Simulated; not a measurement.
Band-structure calculation, with input and output: ZnS (part 2 of 2)

The same run, continued: ZnS (2 atoms in the cell); DFT, HSE06, plane waves, PAW, no spin polarisation; cutoff 420 eV, 6×6×6 k-mesh, fixed occupations. The structure was built on a prototype by a generator. The geometry comes from this level: r2SCAN (a point of a series of strains). It belongs to a series of runs on one base structure; here: biaxial_xy strain +4.1%.

Geometry of the input (Å; fractional positions):
```
0.0000  2.8051  2.6941
2.8051  0.0000  2.6941
2.8051  2.8051  0.0000
Zn 0.0000  0.0000  0.0000
S  0.2500  0.2500  0.2500
```

Output, continued:
```
--- Stress (GPa, compression-positive) ---
       -4.548733       0.000000       0.000000
        0.000000      -4.548733       0.000000
        0.000000       0.000000      -2.879981
  P = ⅓ Tr σ = -3.9925 GPa (-39.925 kbar)
--- Band table (eV; the first three rows and the last of 30) ---
  k-point 0: bands = ["-9.6397", "-3.5306", "-3.5306", "-3.5139", "-3.1646", "-3.1607", "4.1294", "4.1294", "4.2575", "7.1637", "11.8877", "11.8877", "11.8910"]
  k-point 1: bands = ["-9.4482", "-3.5043", "-3.4960", "-3.4775", "-3.1641", "-3.1636", "2.5107", "3.8852", "4.0088", "8.3097", "11.7235", "12.2435", "12.3316"]
  k-point 2: bands = ["-9.0234", "-3.4614", "-3.4447", "-3.2649", "-3.1581", "-3.1504", "0.2362", "3.4543", "3.6412", "8.6621", "12.3504", "12.5991", "13.1172"]
  k-point 29: bands = ["-8.4645", "-3.4092", "-3.2801", "-3.2801", "-3.1032", "-2.8824", "-0.2909", "1.9577", "1.9577", "8.5873", "9.1616", "16.4441", "17.2770"]
```

File bands.tsv:
```
# k_distance	band_0	band_1	band_2	band_3	band_4	band_5	band_6	band_7	band_8	band_9	band_10	band_11	band_12
# fermi_ev = 4.257534
# lock_threshold_ev = 1e-6
# [0, 0, 0] at k_distance = 0.000000
# [-0.5, -0.5, 0] at k_distance = 1.166107
# [-0.375, -0.375, 0.25] at k_distance = 1.562074
# [-0.375, 0, 0.375] at k_distance = 2.252700
# [0, 0, 0.5] at k_distance = 2.943325
# [-0.5, -0.25, 0.25] at k_distance = 3.751738
# levels_relative_to = fermi_ev
# free_energy_ev = -4223.364304
# largest_residual_norms_ev = 5.229e-4 2.490e-3 2.536e-3 1.984e-3 2.649e-3 2.203e-3 6.965e-4 7.104e-4 5.382e-4 8.466e-4 1.123e-3 1.239e-3 1.139e-3
0.000000	-13.897255	-7.788101	-7.788101	-7.771421	-7.422104	-7.418236	-0.128181	-0.128181	0.000000	2.906142	7.630169	7.630169	7.633447
1.166107	-12.722040	-7.666716	-7.537589	-7.537589	-7.360726	-7.139955	-4.548394	-2.299861	-2.299861	4.329749	4.904050	12.186609	13.019420
1.562074	-12.761235	-7.651599	-7.579098	-7.504364	-7.389227	-7.071592	-4.494459	-3.043161	-1.910720	5.009861	6.800781	10.550287	10.882158
2.252700	-12.794505	-7.653832	-7.572085	-7.488652	-7.399190	-7.098488	-4.640954	-3.056804	-1.700365	5.289627	7.101928	10.242023	10.937130
2.943325	-13.042472	-7.703907	-7.683833	-7.409529	-7.393152	-7.218968	-5.177246	-0.997751	-0.782122	4.283216	7.931047	8.313019	9.831247
3.751738	-12.748605	-7.626086	-7.599272	-7.460914	-7.426260	-7.047473	-4.504387	-2.758414	-2.575073	6.604002	6.995866	8.782424	9.219550
```

File rho_z.tsv:
```
# z_ang	rho[e/angstrom^3]
# format = dft-planar-average/11
# lattice	0.000000000	2.805082171	2.694085834
# lattice	2.805082171	0.000000000	2.694085834
# lattice	2.805082171	2.805082171	0.000000000
# sites	2
# site	30	0.000000000	0.000000000	0.000000000
# site	16	1.402541085	1.402541085	1.347042917
0.000000	1.349480e0
0.146925	1.248637e0
0.293851	9.729243e-1
0.440776	7.106142e-1
0.587702	5.444477e-1
0.734627	4.530141e-1
0.881552	3.972698e-1
1.028478	3.582196e-1
1.175403	3.306090e-1
1.322328	3.091358e-1
1.469254	2.863954e-1
1.616179	2.574156e-1
1.763105	2.220622e-1
1.910030	1.845543e-1
2.056955	1.499444e-1
2.203881	1.217041e-1
2.350806	1.011009e-1
2.497731	8.797423e-2
2.644657	8.245235e-2
2.791582	8.557203e-2
2.938508	1.003014e-1
3.085433	1.313381e-1
3.232358	1.884555e-1
3.379284	2.973801e-1
3.526209	5.014903e-1
3.673134	8.214233e-1
3.820060	1.169226e0
```

File v_z.tsv:
```
# z_ang	v_es[eV]	v_tot[eV]
# format = dft-planar-average/11
# xc	hse06
# density_cutoff_ev	1680
# datasets	Zn=:simpson_from_first_knot:soft:fock:shift=0	S=:simpson_from_first_knot:soft:fock:shift=0
# lattice	0.000000000	2.805082171	2.694085834
# lattice	2.805082171	0.000000000	2.694085834
# lattice	2.805082171	2.805082171	0.000000000
# sites	2
# site	30	0.000000000	0.000000000	0.000000000
# site	16	1.402541085	1.402541085	1.347042917
0.000000	-6.216614e-1	-1.007072e1
0.146925	-1.562188e0	-1.126452e1
0.293851	-2.360562e0	-1.217110e1
0.440776	-2.761919e0	-1.256360e1
0.587702	-2.627290e0	-1.234158e1
0.734627	-2.021520e0	-1.157657e1
0.881552	-1.102063e0	-1.043658e1
1.028478	-6.343522e-2	-9.143365e0
1.175403	9.016749e-1	-7.852768e0
1.322328	1.764630e0	-6.573323e0
1.469254	2.777283e0	-5.116990e0
1.616179	4.100404e0	-3.365536e0
1.763105	5.602951e0	-1.444330e0
1.910030	6.997525e0	3.748764e-1
2.056955	8.016349e0	1.796883e0
2.203881	8.588331e0	2.704041e0
2.350806	8.816593e0	3.199542e0
2.497731	8.788525e0	3.311206e0
2.644657	8.562285e0	3.073358e0
2.791582	8.068545e0	2.560091e0
2.938508	7.179802e0	1.607118e0
3.085433	5.996873e0	8.666405e-2
3.232358	4.719018e0	-1.794068e0
3.379284	3.471444e0	-3.742469e0
3.526209	2.301309e0	-5.611208e0
3.673134	1.244065e0	-7.293219e0
3.820060	2.995612e-1	-8.753691e0
```

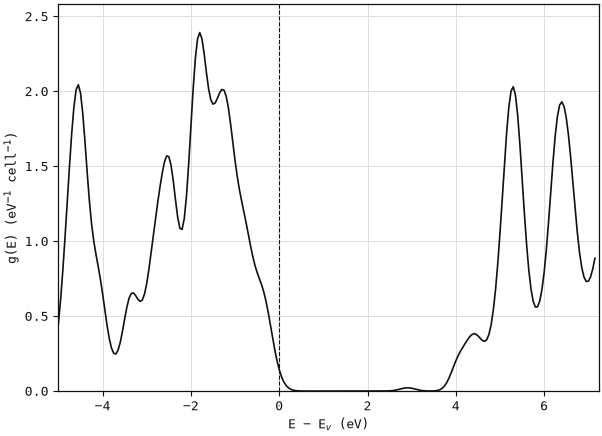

Figure 1. Density of states (the curve is built from the levels of the k mesh with Gaussians 0.4 eV wide, which also blur the band edges), with energies from the valence-band top. There is a gap of 2.91 eV on the k-point mesh. Small ripples come from the finite k-point mesh.

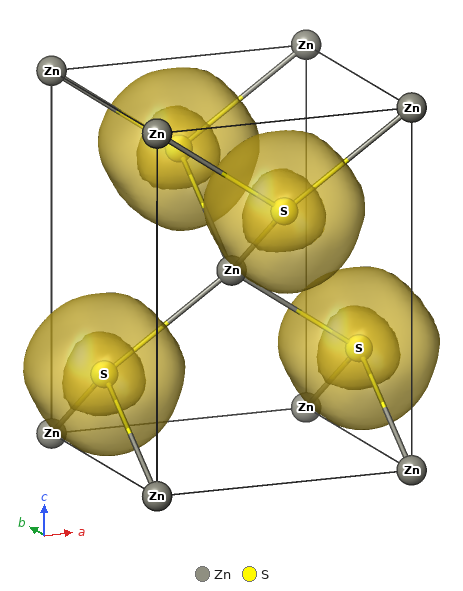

Figure 2. Isosurface of the electron localisation function at 0.75 (yellow), seen slightly off an axis. Only the valence region is drawn (cores and ρ < 0.01 e/Å³ removed). Sticks mark near contacts. The outline is the cell set on symmetry axes. Values along some short contacts: Zn–S (2.40 Å): the ELF is about 0.55 at the midpoint. The plotted fields are those of the smooth pseudo-waves, so they aren't physical inside the PAW spheres.

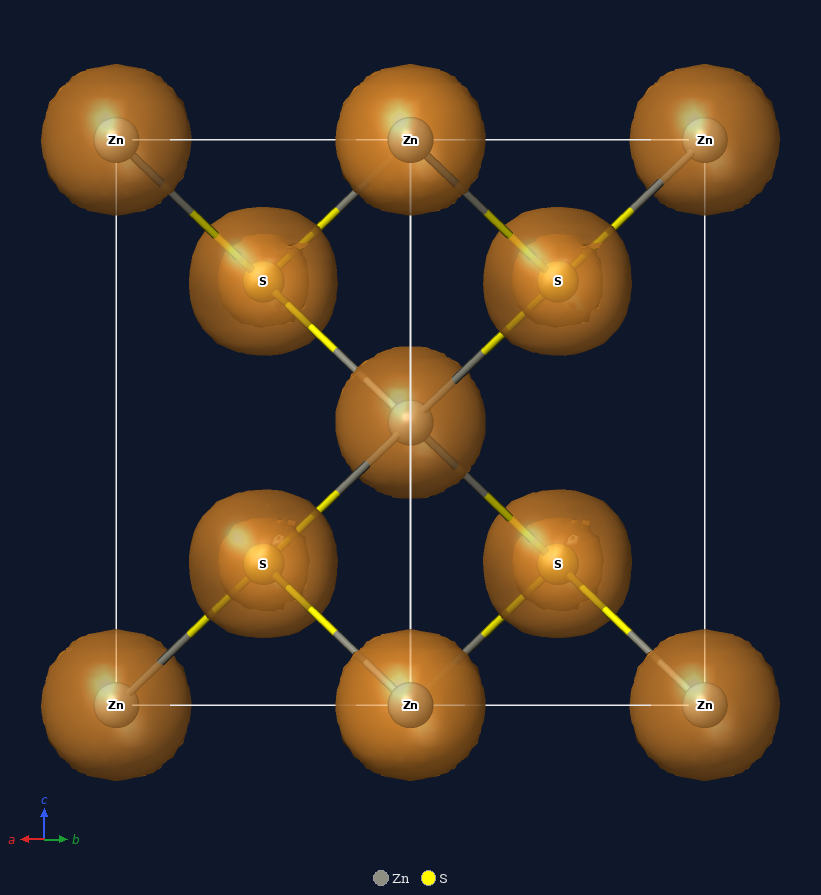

Figure 3. Isosurface of the valence charge density (pseudo) at 1 e/Å³ (orange), seen along [110]. Sticks mark near contacts. The outline is the cell set on symmetry axes. At this value the density breaks into separate islands; it holds about 55 % of the electrons treated as valence. It is pinched off along the Zn–S (2.40 Å) contacts. On the grid the lowest density along these lines, outside the cores, is 0.42 e/Å³ (Zn–S, 2.40 Å).

Key numbers:

| quantity | value |
| --- | --- |
| outcome | converged |
| space group (tolerance 0.01 Å) | I-4m2 (119) |
| electrons treated | 18 |
| free energy | −4223.3643 eV |
| Fermi energy | 4.258 eV |
| gap on the k-point mesh | 2.91 eV |
| pressure | −3.99 GPa |
| largest force (length of the vector) | under 0.001 eV/Å |
| hardware | 4 threads of an Arm (aarch64) CPU, shared host |
| wall time | 50 s (CPU time 3.1 min) |
| peak memory | 1.2 GiB |

The program warns: the exchange loop's threshold is looser than advised for the stress; the SCF threshold is looser than advised for the printed stress.
